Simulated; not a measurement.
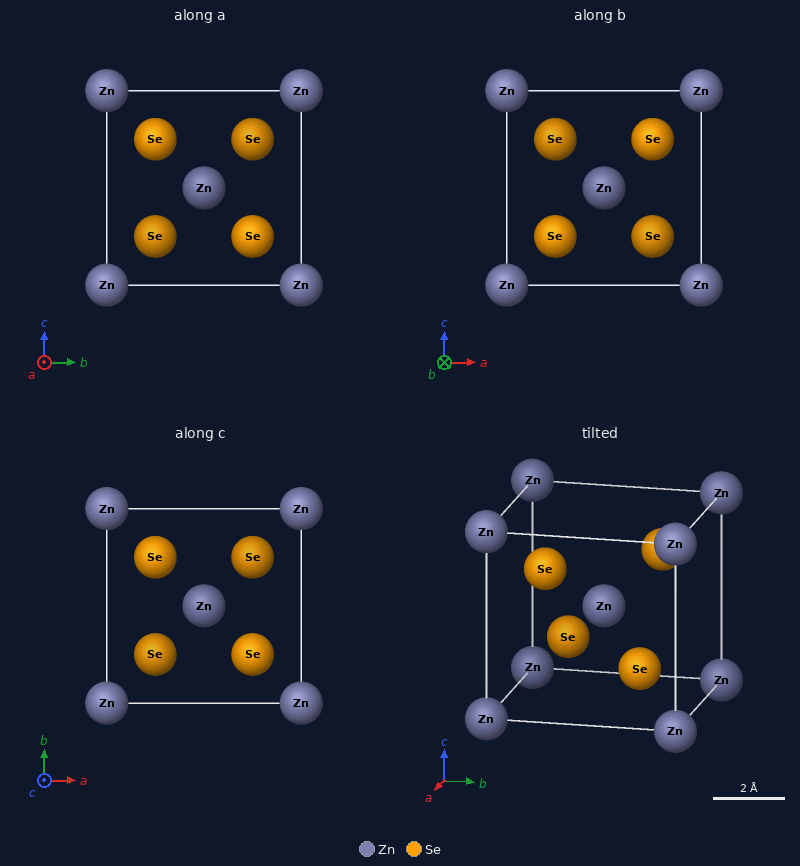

Figure: spheres-only view along the a axis, along the b axis, along the c axis and slightly off an axis. The conventional unit cell is drawn as a box.

Lattice parameters: a = 5.487 Å, b = 5.487 Å, c = 5.487 Å, α = 90.00°, β = 90.00°, γ = 90.00°.

Question: Record the structure as a table of Wyckoff sites.

Answer: Space group Pn-3m:1 (No. 224).
```
atom  site       x       y       z
  Zn    2a  0.0000  0.0000  0.0000
  Se    4b  0.2500  0.2500  0.2500
```

It goes back to a random cell made by a generator, so it need not be a real form of the compound. The final geometry of a relaxation with the program, DFT PBE, scalar-relativistic, plane waves, PAW is shown.

Timing: the PBE cell relaxation behind this (6 atoms in its input) needed 32 s (wall time) on one thread of Intel Xeon 6975P-C (Granite Rapids), with a peak memory of 0.57 GiB. The host was shared, and the program was a development build.
